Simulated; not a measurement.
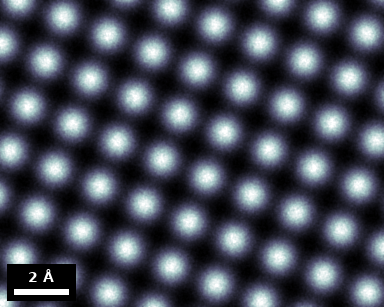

Dark-field STEM-like image of Co (Fd-3m, No. 227) along [001]. The image is simulated as a sum over atoms of Z^1.8, blurred by a 0.95 Å probe (no channelling). Shot noise was added. Model: coordinates from a relaxation with DFT, revPBE, plane waves (420 eV) with PAW, scalar-relativistic; the starting structure was generated, so it need not be a known form of this composition.

> What can be read from this image?

The columns repeat on a square net with a repeat of 1.75 Å (plane group p4mm). All columns are alike (Co). The shortest distance between visible columns is 1.75 Å in projection. Along the beam the structure repeats every 4.96 Å (by the cell; the image doesn't show it).

Run time: the revPBE relaxation behind this (2 atoms in its input) took 3 s on 2 threads of Intel Xeon 6975P-C (Granite Rapids). The host was shared, and the program was a development build.
